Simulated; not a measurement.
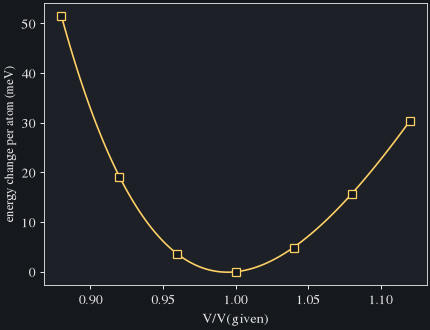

The plot gives the computed energy change per atom against V/V(given) for Hg, space group Fd-3m (No. 227).

Starting cell:
```xyz
2
Lattice="0.0000 3.2235 3.2235 3.2235 0.0000 3.2235 3.2235 3.2235 0.0000" Properties=species:S:1:pos:R:3 pbc="T T T"
Hg    0.8059    0.8059    0.8059
Hg    5.6411    5.6411    5.6411
```

Method: plane-wave DFT, scalar-relativistic PAW made under PBE with cores redone for the functional, no dispersion; the given relaxed cell is scaled uniformly, energy at zero smearing counts from the unscaled cell, pressure at the given Fermi-Dirac smearing is positive in compression. Level: LDA, no spin polarisation.

wave cutoff 420 eV; smearing width 0.1 eV; k mesh 10×10×10.

V(given) is 33.50 Å³/atom.

This calculation gives: equilibrium volume 33.31 Å³/atom and bulk modulus 26.3 GPa.

Now the level changes from LDA to PBEsol, each curve being scaled from that level's own relaxed cell. The second calculation uses k mesh 9×9×9. What happens?

The equilibrium volume rises from 33.31 to 36.54 Å³/atom (+10 %) and the bulk modulus falls from 26.3 to 16.1 GPa (−39 %).

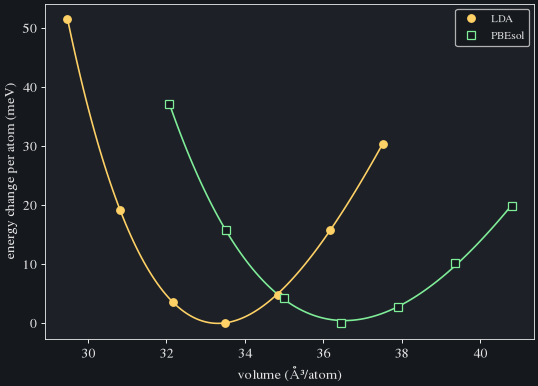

The two results together.

V0 and the bulk modulus come from third-order Birch–Murnaghan fits.

Cost: 14 timed runs behind this (inputs of 2 atoms) took 1.1 to 3 s of wall time each (median 1.9 s), on 2 threads of Intel Xeon Platinum 8488C (Sapphire Rapids), where recorded. Some hosts were shared with other jobs. The program was a development build.
